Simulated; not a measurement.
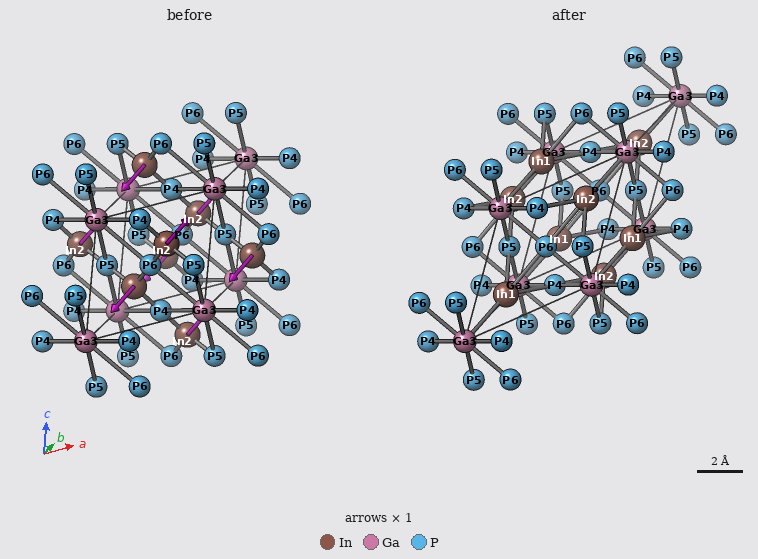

The structure of a crystal of In2GaP3 (a generated structure, set up in R-3m) (coarse preliminary run) before (left) and after (right) a relaxation, at one scale. The purple arrows give the displacements (the part carried along by the change of the cell is left out), at their true length.

A ball-and-stick model of the cell of the calculation, seen slightly off an axis.

The calculation used an electronic-structure code, DFT PBE, scalar-relativistic, plane waves, PAW. Set-up: plane-wave cutoff 420 eV; k-point mesh 3 × 3 × 3; occupations gaussian; smearing width 0.1 eV; no spin polarisation; cell and atoms relaxed; force threshold 0.04 eV/Å; at most 70 steps.

### Summarise the run.

Over 17 accepted moves (19 points after the start) the energy falls by 23.203 eV per cell of the calculation. The largest force component goes from 10 to 0.0024 eV/Å. The pressure goes from 72.06 to 0.05 GPa. At 2 points the geometry stayed and the basis and grid were re-selected for the new cell (energy shift of 90.9 meV per cell of the calculation at most each time). The largest moves relative to the cell, 1.82 Å, are those of In1 and In2. In2 goes along [1 1 1]. P and Ga stay in place. Cell: a = b = c 5.535 → 6.365 Å (+15.0 %), α 70.3° → 50.2°, β 70.3° → 50.2°, γ 70.3° → 50.2°. Volume −3.7 %. Among the contacts that change: In1–P4 1.886 → 2.844 Å, In1–Ga3 3.721 → 3.170 Å, Ga3–P4 3.186 → 2.699 Å, P4–P5 3.186 → 2.699 Å. Bond angles that change, for instance: P4–In1–P5 115.3° → 56.6°. The space group stays R-3m (No. 166). Cost: 61 s on 1 thread of Arm Neoverse V1 (shared host), peak memory 0.43 GiB.

Limits of the set-up: the k-point mesh may be coarse for a cell with partly filled bands.
